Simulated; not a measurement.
```yaml
crystal:
  lattice:
    - [-2.92602, 2.92602, 0.00000]
    - [2.92602, 0.00000, 2.92602]
    - [11.70409, 11.70409, -11.70409]
  atoms:
    - { symbol: Nb, position: [0.33333, 0.66667, 0.66667] }
    - { symbol: Nb, position: [0.66667, 0.33333, 0.33333] }
    - { symbol: Nb, position: [0.00000, 0.00000, 0.00000] }
    - { symbol: As, position: [0.66667, 0.33333, 0.70833] }
    - { symbol: As, position: [0.00000, 0.00000, 0.37500] }
    - { symbol: As, position: [0.33333, 0.66667, 0.04167] }
    - { symbol: Nb, position: [0.66667, 0.33333, 0.83333] }
    - { symbol: Nb, position: [0.00000, 0.00000, 0.50000] }
    - { symbol: Nb, position: [0.33333, 0.66667, 0.16667] }
    - { symbol: As, position: [0.00000, 0.00000, 0.87500] }
    - { symbol: As, position: [0.33333, 0.66667, 0.54167] }
    - { symbol: As, position: [0.66667, 0.33333, 0.20833] }
```

Space group F-43m (the run itself found R3m); started from the zinc blende prototype, which need not be the ambient phase; spin-polarised.

All numbers below come from an electronic-structure code, DFT r2SCAN, scalar-relativistic, plane waves, PAW.

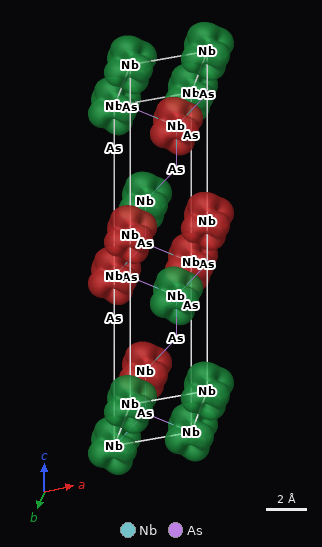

NbAs. Isosurfaces of the spin density (up minus down) at +0.03 (green) and −0.03 e/Å³ (red), seen at an oblique angle. Sticks mark near contacts.

Core electrons are frozen (PAW), and the valence fields are smoothed inside the atomic spheres.

Question: Which atoms carry the moments, and with what signs?

Answer: The largest spin moments sit on Nb: +0.7 μB (×3) and −0.7 μB (×3) in one cell of 12 atoms: antiferromagnetic in this solution, which needn't be the ground state, with some nearest magnetic neighbours parallel and some opposed. The cell of the calculation (4 atoms) carries 0.0 μB of net spin moment.

A run of the r2SCAN single point behind this (4 atoms in its input) took 2.7 min of wall time on one thread of Intel Xeon Platinum 8375C (Ice Lake), with a peak memory of 0.96 GiB. Command: `dft run input.yaml --threads 1 --pin off --max-ram 2560MiB --backend cpu --events-out ev --progress --plain --runs-dir out`. The host was shared with other jobs. The program was a development build.
